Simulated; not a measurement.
Input

```
crystal:
  lattice:
    - [-2.537885097, 2.537885097, 5.4944268549]
    - [2.537885097, -2.537885097, 5.4944268549]
    - [2.537885097, 2.537885097, -5.4944268549]
  atoms:
    - { symbol: Zr, position: [0.75, 0.25, 0.5] }
    - { symbol: Zr, position: [0.0, 0.0, 0.0] }
    - { symbol: S, position: [0.5190021941, 0.0190021941, 0.5] }
    - { symbol: S, position: [0.7690021941, 0.7690021941, 0.0] }
    - { symbol: S, position: [0.2309978059, 0.2309978059, 0.0] }
    - { symbol: S, position: [0.9809978059, 0.4809978059, 0.5] }
kpoints:
  mp_grid: { grid: [8, 8, 8] }
  band_path:
    path:
      - [0.0, 0.0, 0.0]
      - [0.0, 0.0, 0.5]
      - [0.25, 0.25, 0.25]
      - [0.0, 0.5, 0.0]
      - [0.5, 0.5, -0.5]
      - [0.3033382948, 0.6966617052, -0.3033382948]
      - [-0.3033382948, 0.3033382948, 0.3033382948]
      - [-0.1066765896, 0.1066765896, 0.5]
      - [0.5, 0.5, -0.1066765896]
    npoints: 1
hamiltonian:
  xc: r2scan
  dispersion: rvv10
scf:
  occupations: { method: fermi_dirac, width: 0.03 }
  n_extra_bands: 5
output:
  forces: true
  stress: true
  eigenvalues: true
  write_density: true
  write_potential: true
  elf: true
  volumetric_format: npy
```

Run with:

```sh
dft run input.yaml --threads 2 --pin off --max-ram 2211MiB --backend cpu --events-out ev --progress --plain --runs-dir out
```

Below, planes, directions and counts refer to the conventional cell (a = 5.08 Å, b = 5.08 Å, c = 10.99 Å, α = 90.00°, β = 90.00°, γ = 90.00°).

Space group I4₁/amd; started from the anatase prototype, which need not be the ambient phase.

Method: DFT, r2SCAN+rVV10, plane waves, PAW.

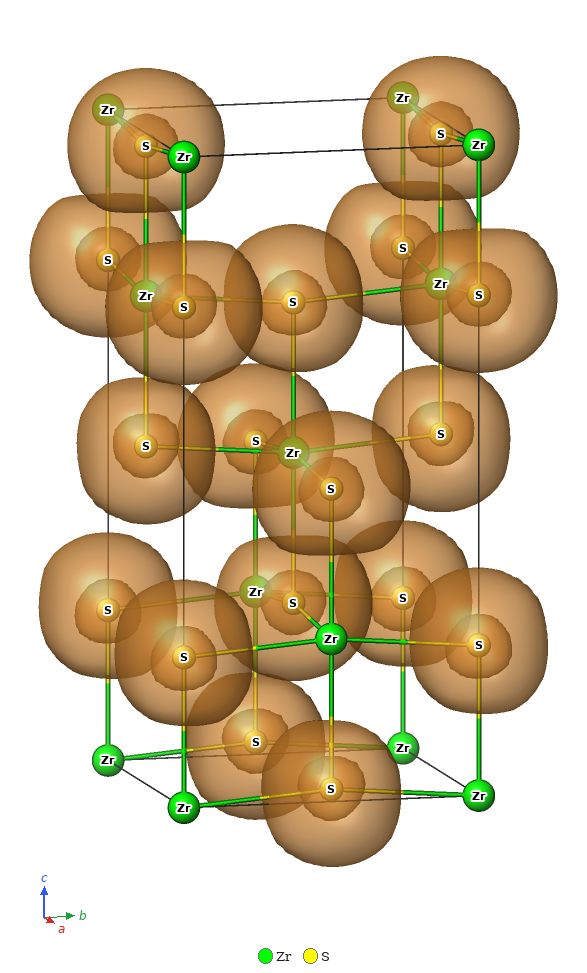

ZrS₂. Isosurface of the ELF at 0.7 (orange), seen slightly off an axis. Only the valence region is drawn (cores and ρ < 0.01 e/Å³ removed). Sticks mark near contacts.

Core electrons are frozen (PAW), and the valence fields are smoothed inside the atomic spheres.

Where are the electrons localised?

The ELF exceeds this value in eight regions wrapped around S (the valence shell of each), counted in one cell of 12 atoms. Regions shared between cells count once. Along the contacts the grid gives the following. Zr–S (2.54 Å): the ELF peaks at about 0.85 in the valence shell of S, 0.8 Å from its nucleus, and is about 0.40 at the midpoint.

The r2SCAN+rVV10 single point behind this (6 atoms in its input) took 61 s on 2 threads of Arm Neoverse N1, with a peak memory of 1.3 GiB. The host was shared, so the time is rough. The program was a development build.
